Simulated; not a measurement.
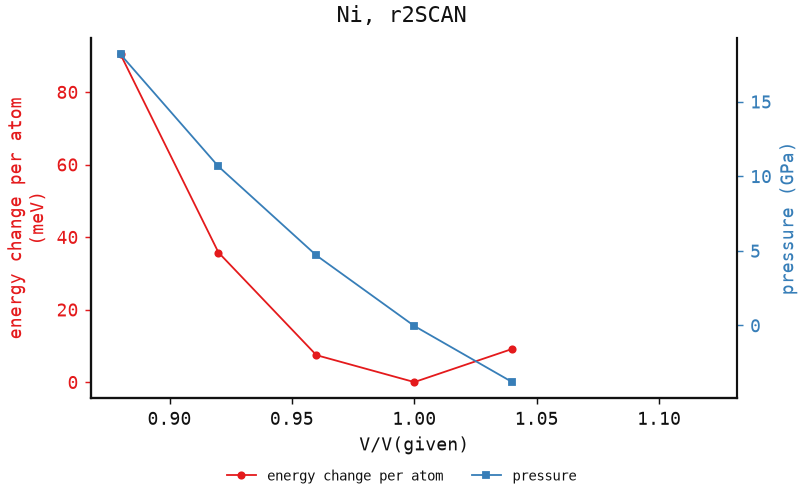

The figure shows the energy change per atom and pressure against V/V(given) for Ni, space group Fd-3m (No. 227).

Structure:
```
Ni
1.0
     0.00000    2.50720    2.50720
     2.50720    0.00000    2.50720
     2.50720    2.50720    0.00000
Ni
2
Direct
  0.12500 0.12500 0.12500
  0.87500 0.87500 0.87500
```

Calculation: plane-wave DFT, scalar-relativistic PAW made under PBE with cores redone for the functional, no dispersion; the given relaxed cell is scaled uniformly, energy at zero smearing counts from the unscaled cell, pressure at the given Fermi-Dirac smearing is positive in compression. Level: r2SCAN, no spin polarisation.

```
       setting     value
   wave cutoff    500 eV
smearing width    0.1 eV
        k mesh  12×12×12
```

V(given) is 15.76 Å³/atom.

The points at V/V(given) 1.08 and 1.12 are left out of the plot. What values does the calculation give there?

| V/V(given) | energy change per atom (meV) | pressure (GPa) |
| --- | --- | --- |
| 1.08 | 31.41 | −6.78 |
| 1.12 | 64.05 | −9.13 |

Keep in mind: held non-magnetic: a magnetic state may lie lower.

Cost: 7 timed runs behind this (r2SCAN equation of state; inputs of 2 atoms) took 8.8 to 14 s of wall time each (median 9.7 s), on one thread of Intel Xeon Platinum 8259CL (Skylake/Cascade Lake). The hosts were shared, so the times are rough. The program was a development build.
